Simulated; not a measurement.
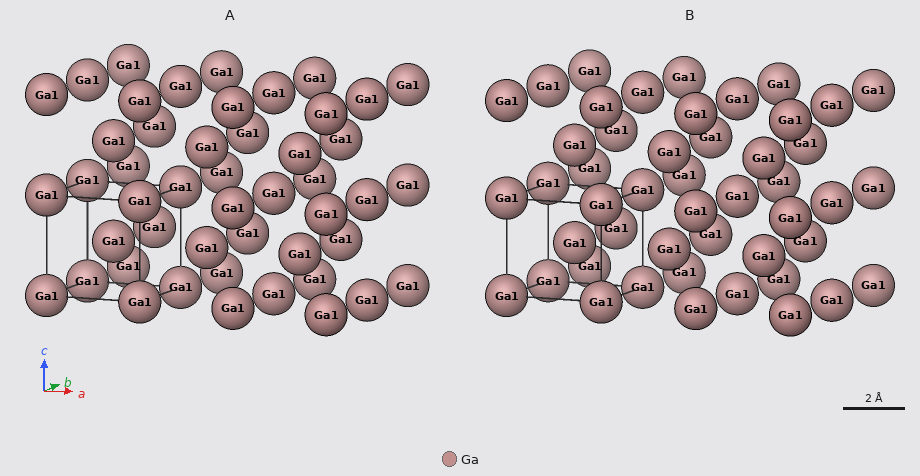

Two geometries of solid Ga (a generated structure, set up in Im-3m): one is the relaxed structure, the other was perturbed away from it. The picture is a spheres-only view of the conventional cell (2 times the calculation's cell), repeated 3 × 2 × 2 with one cell outlined, seen slightly off an axis. Lengths and directions refer to the drawn axes.

Computed with DFT, PBE, PAW with the program's default frozen-core files, scalar-relativistic. (plane-wave cutoff 420 eV; k-point mesh 17 × 17 × 17; occupations fermi dirac; smearing width 0.03 eV; no spin polarisation)

> Which one is perturbed?

Structure B is the perturbed one. The cell is strained by −3.0 % along c and +1.5 % across it (volume 0.0 %), the atoms keeping their fractional coordinates. No relaxation follows. The energy changes by less than 1 meV per atom. The pressure goes from 0.0 to −0.1 GPa. The principal stresses (compression positive) are 0.2 GPa along c and −0.2 GPa across it. All forces vanish by symmetry. The space group (tolerance 0.01 Å) goes from Im-3m (No. 229) to I4/mmm (No. 139).

Timing: of two timed runs behind this, the shorter needed 6.4 s of wall time and the longer 14 s, on one thread of Arm Neoverse V2. Launch command: `dft run input.yaml --threads 1 --pin off --max-ram 2048MiB --backend cpu --events-out ev --progress --plain --runs-dir out`. The hosts were shared, and the program was a development build.
